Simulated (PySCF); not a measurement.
Run report: C₂H₂Cl₂ (charge −1), single-point calculation

The run: single-point calculation of C₂H₂Cl₂ (trans-1,2-dichloroethylene), charge −1, multiplicity 2. Method and program: M06-2X/def2-SVPD, UKS (PySCF 2.14.0).

The geometry is that of the parent species in another charge or spin state. The geometry comes from this level: PBE0-D4/def2-TZVP.

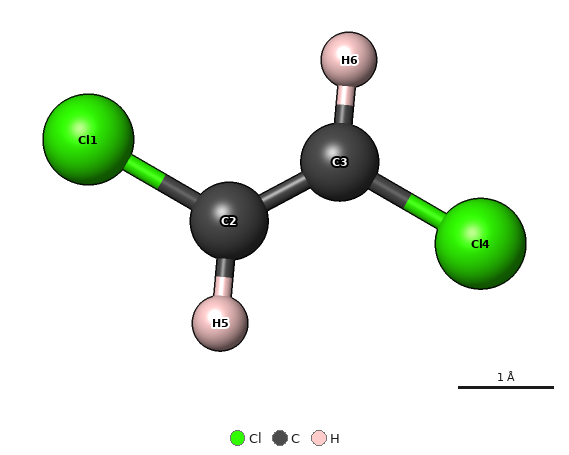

The input geometry (ball-and-stick view, seen on its broad side; atoms are numbered from 1 in the order of the input).

## The input (calc.py)
```python
from pyscf import gto, dft

mol = gto.Mole()
mol.atom = '''
Cl     1.726250    -0.267740     1.230110
C      0.613530    -0.235150    -0.073010
C     -0.613540     0.235140     0.072990
Cl    -1.726280     0.267740    -1.230080
H      0.994090    -0.624970    -1.007430
H     -0.994050     0.624960     1.007430
'''
mol.charge = -1
mol.basis = 'def2-svpd'
mol.verbose = 3
mol.spin = 1
mol.max_memory = 1860
mol.build()

mf = dft.UKS(mol, xc='m06-2x')
mf.conv_tol = 1e-10
mf.grids.level = 5
mf.kernel()
if not mf.converged:
    mf = mf.newton().run(mf.mo_coeff, mf.mo_occ)

e_tot = mf.e_tot
print('E = %.10f Eh' % e_tot)
```

Hardware: 1 thread of Arm Neoverse V1, 24 GiB of memory available, shared host.

Command:
```bash
OMP_NUM_THREADS=1 python calc.py
```

## What the program printed
```
WARN: HOMO -0.0326930209624297 >= LUMO -0.032693020962431

converged SCF energy = -997.343406239015  <S^2> = 0.75357833  2S+1 = 2.0035751
E = -997.3434062390 Eh
```

## Results in brief

| quantity | value |
| --- | --- |
| outcome | converged |
| total energy | −997.343406 hartree |
| basis functions | 110 |
| ⟨S²⟩ | 0.754 |
| wall time | 1.8 min |
| peak memory | 0.64 GiB |

## Remarks

Also noted for this run: dipole of an ion depends on the origin.
